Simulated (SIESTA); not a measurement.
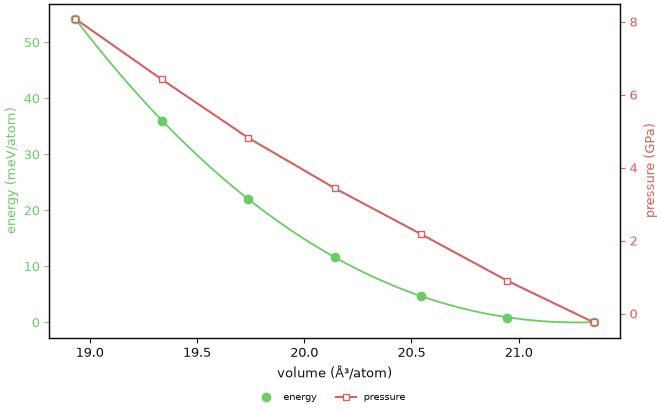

The figure shows the energy and pressure against volume for SiSe, space group P-6m2 (No. 187) (cell built by us, not taken from a database).

Cell as given: a = 3.595 Å, b = 3.595 Å, c = 3.599 Å, α = 90.00°, β = 90.00°, γ = 120.00°; 2 atoms.

Method: DFT in numerical atomic orbitals with pseudopotentials, no spin polarisation; energies at scaled volumes of the given cell, shape and fractions fixed, counted from the fit's minimum, third-order Birch-Murnaghan fit (SIESTA 5.4.2). Level: PBE.

- k mesh: 9×9×7
- occupations: Fermi–Dirac
- smearing width: 0.05 eV
- potentials: PseudoDojo 0.4 standard, converted to PSML, two zetas on semicore shells
- program settings: basis DZP, mesh cutoff 500 Ry

The numbers behind the figure:

| volume (Å³/atom) | energy (meV/atom) | pressure (GPa) |
| --- | --- | --- |
| 18.93 | 54.21 | 8.08 |
| 19.34 | 36.04 | 6.42 |
| 19.74 | 22.03 | 4.82 |
| 20.14 | 11.73 | 3.44 |
| 20.54 | 4.71 | 2.18 |
| 20.95 | 0.85 | 0.90 |
| 21.35 | 0.08 | −0.24 |

Caveats: the fit and the printed pressures may not fully agree, or the minimum may lie near the end of the range; mulliken charges mean little with such far-reaching orbitals; the atomic fractions, and in a volume scan the shape, are frozen while scaling, which makes layered, chain and framework solids too stiff.

The PBE equation of state behind this (2 atoms in its input) took 3.3 min of wall time on one thread of Intel Xeon 6975P-C (Granite Rapids). The host was shared, so the time is rough.
